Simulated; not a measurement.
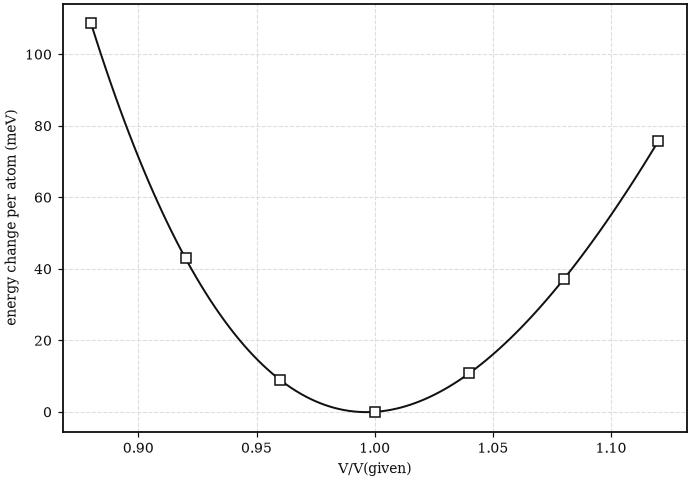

The picture above shows the energy change per atom against V/V(given).

Method: plane-wave DFT, scalar-relativistic PAW made under PBE with cores redone for the functional, no dispersion; the given relaxed cell is scaled uniformly, energy at zero smearing counts from the unscaled cell, pressure at the given Fermi-Dirac smearing is positive in compression. Level: RPBE, no spin polarisation.

Q: For which of these solids was it computed?
A. Hg, P6_3/mmc (No. 194), 103.5 Å³/atom
B. Ni, P6/mmm (No. 191), 11.4 Å³/atom
C. La, P6/mmm (No. 191), 39.2 Å³/atom

A: B, Ni: energy change per atom from 0 meV to 109 meV, V0 11.35 Å³/atom, B0 175 GPa. The others give: La, energy change per atom from 0.00 meV to 47.41 meV, V0 38.96 Å³/atom, B0 25.3 GPa; Hg, energy change per atom from −0.08 meV to 2.72 meV, V0 106.6 Å³/atom, B0 0.306 GPa.

For Hg, limits of the calculation: no dispersion: the cell expands far past the measured one.

For Ni, limits of the calculation: held non-magnetic: a magnetic state may lie lower.

Run times: 21 timed runs behind this (RPBE equation of state; inputs of 3 to 4 atoms) needed 3.5 to 7 s of wall time each (median 5 s), on 2 threads of Arm Neoverse V1 or Intel Xeon Platinum 8488C (Sapphire Rapids), where recorded. Some hosts were shared with other jobs. The program was a development build.
